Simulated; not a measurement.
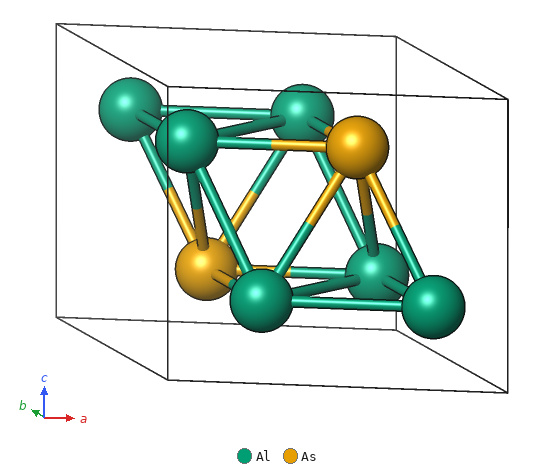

An orthographic ball-and-stick view of the structure, slightly off an axis. One conventional unit cell is framed, with atoms on its boundary repeated. Cell: a = 5.73 Å, b = 5.73 Å, c = 4.95 Å, α = 90.00°, β = 90.00°, γ = 120.00°.

It derives from a structure type filled with these elements by a generator (whether the compound takes this form wasn't checked). Earlier steps of the study may have refined or changed the cell and positions. It was run through an electronic-structure code as a DFT input.

Q: State composition, symmetry and coordination.

A: Formula: Al₃As. Space group: P6_3/mmc (No. 194). Lattice: primitive hexagonal. Cell content 6 Al, 2 As; Z = 2. Al sits among eight Al and four As in an anticuboctahedral arrangement (about 2.8 to 3.0 Å to Al, 2.9 to 3.0 Å to As). Each As atom has twelve Al in an anticuboctahedral arrangement at about 2.9 to 3.0 Å around it. The bonds build a three-dimensional framework.

Computational set-up: DFT PBE, scalar-relativistic, plane waves, PAW, 420 eV cutoff, k-grid 12×12×8, Gaussian smearing of 0.1 eV, no spin polarisation.

Q: Metal or not?

A: No gap: in this calculation bands cross the Fermi level.

Q: What are the atomic charges by Bader's partition?

A: Al +0.40 e; As -1.19 e.

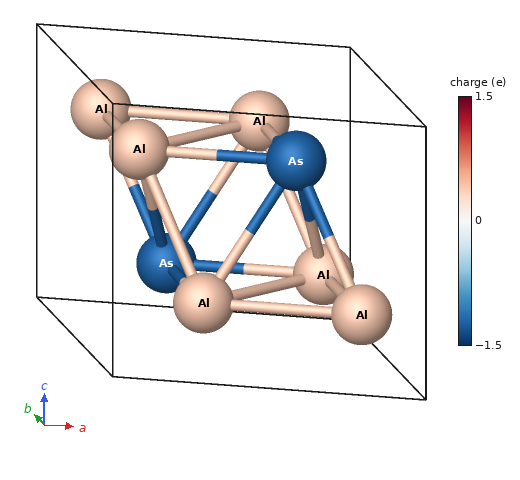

The atoms coloured by those charges. The run's cell of 8 atoms is drawn.

Q: Is the structure relaxed at this level of theory?

A: Yes. All forces vanish to within 0.01 eV/Å. The pressure is 0.0 GPa, close to zero.

Run time: the PBE single point behind this (8 atoms in its input) took 2.1 min (wall time) on one thread of Arm Neoverse V2, with a peak memory of 0.84 GiB. Launch command: `dft run input.yaml --threads 1 --pin off --max-ram 2560MiB --backend cpu --events-out ev --progress --plain --runs-dir out`. The host was shared with other jobs. The program was a development build.
